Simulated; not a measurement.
System: AlP, space group P6_3mc (No. 186) (cell built by us, not taken from a database).

Input file:
```
crystal:
  lattice:
    - [3.8610704118, 0.0, 0.0]
    - [-1.9305352059, 3.3437850625, 0.0]
    - [0.0, 0.0, 6.3389914144]
  atoms:
    - { symbol: Al, position: [0.3333333333, 0.6666666667, 9.14239e-05] }
    - { symbol: Al, position: [0.6666666667, 0.3333333333, 0.5000914239] }
    - { symbol: P, position: [0.3333333333, 0.6666666667, 0.3749085761] }
    - { symbol: P, position: [0.6666666667, 0.3333333333, 0.8749085761] }
kpoints:
  mp_grid: { grid: [6, 6, 4] }
hamiltonian:
  xc: pbesol
scf:
  occupations: { method: fixed }
phonons:
  method: dfpt
  dielectric: true
  qpoints: [[0, 0, 0]]
  rigid_motions: translations
```

Launched with:
```bash
dft run input.yaml --threads 2 --pin off --max-ram 2211MiB --backend cpu --events-out ev --progress --plain --runs-dir out
```

Calculation: perturbation theory at the zone centre of a relaxed insulator, optical modes (intensities summed over a level), dielectric tensors and Born charges, a negative frequency is imaginary, spin-unpolarised plane waves. Level: PBEsol.

```json
{"setting": "periodic directions", "value": "3"}
{"setting": "potentials", "value": "PAW"}
{"setting": "wave cutoff", "value": "420 eV"}
{"setting": "k mesh", "value": "6×6×4"}
```

What does the calculation give for the infrared spectrum of the zone-centre phonons?

The strongest infrared line is at 433.2 cm⁻¹, followed by 427.0 (58 % of it).

```csv
frequency (cm⁻¹),degeneracy,infrared ((debye/Å)²/amu)
98.6,2,0
331.2,1,0
394.1,1,0
418.9,2,0
427.0,1,17.7
433.2,2,30.3
```

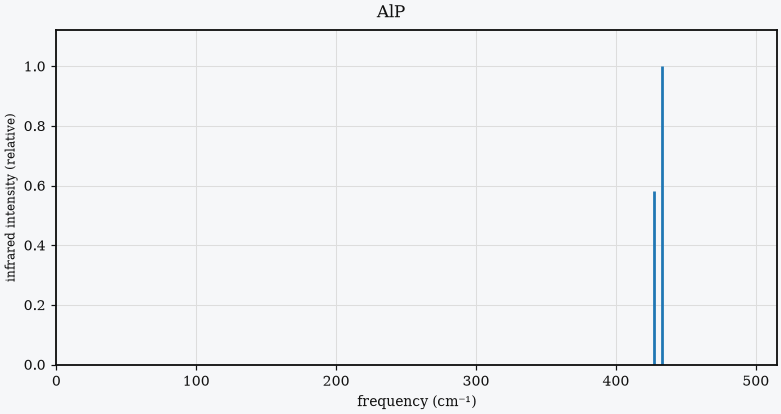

The spectrum is scaled to its strongest line. These are zero-field (TO) frequencies; inactive modes don't show.

Caveats: response not fully shown to be converged on the k mesh.

Time and hardware: the PBEsol phonon run behind this took 48 s of wall time on 2 threads of Arm Neoverse V1, with a peak memory of 0.63 GiB. The host was shared with other jobs. The program was a development build.
